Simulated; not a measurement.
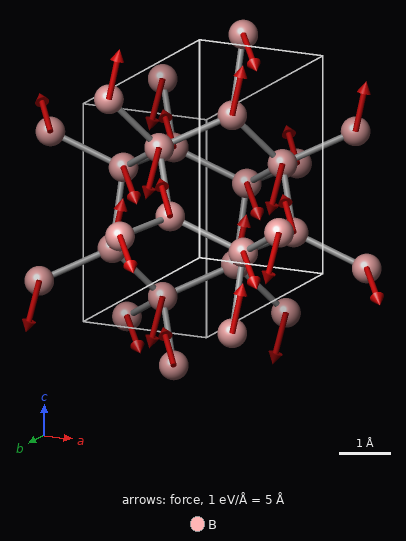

Starting geometry of solid B (a generated structure, set up in Imm2) (coarse preliminary run) with the computed forces as red arrows. Style: ball-and-stick. Shown: the conventional cell (2 times the calculation's cell), from a free direction. Lengths and directions refer to the drawn axes.

Level of theory: DFT PBE, scalar-relativistic, plane waves, PAW. Set-up: plane-wave cutoff 420 eV; k-point mesh 8 × 8 × 8; occupations gaussian; smearing width 0.1 eV; no spin polarisation; cell and atoms relaxed; force threshold 0.04 eV/Å; at most 70 steps.

### What follows when this structure is relaxed?

It isn't relaxed: the largest force vector, on B atoms, is 0.22 eV/Å. Measured relative to the changing cell, the final displacements run against the starting forces (cosine between the two patterns −0.72). The largest moves relative to the cell, 0.25 Å, are those of B atoms. The drawn cell changes as follows: a 2.713 → 3.104 Å (+14.4 %), b 5.262 → 5.267 Å (+0.1 %), c 4.472 → 4.503 Å (+0.7 %); the volume changes by +15.3 %. Some distances before and after: B–B 2.646 → 2.158 Å, B–B 1.613 → 1.871 Å, B–B 1.613 → 1.784 Å, B–B 1.613 → 1.662 Å. Among the angles between lasting bonds that change: B–B–B 114.5° → 138.0°, B–B–B 108.7° → 94.9°, B–B–B 120.9° → 110.8°. The space group stays Imm2 (No. 44). The energy falls by 231 meV per atom in 10 accepted moves (13 points after the start). The largest force component goes from 0.18 to 0.0067 eV/Å. Pressure: 36.20 GPa at the start and −0.13 GPa at the end. The line search rejected the trial step at point 6 of the run, counted from 0. At 2 points the geometry stayed and the basis and grid were re-selected for the new cell (energy shift of 6.1 meV per atom at most each time).

Run time: the PBE cell relaxation behind this (4 atoms in its input) needed 1.7 min on one thread of Arm Neoverse N1, with a peak memory of 0.33 GiB. Command: `dft run input.yaml --threads 1 --pin off --max-ram 2560MiB --backend cpu --events-out ev --progress --plain --runs-dir out`. The host was shared, and the program was a development build.
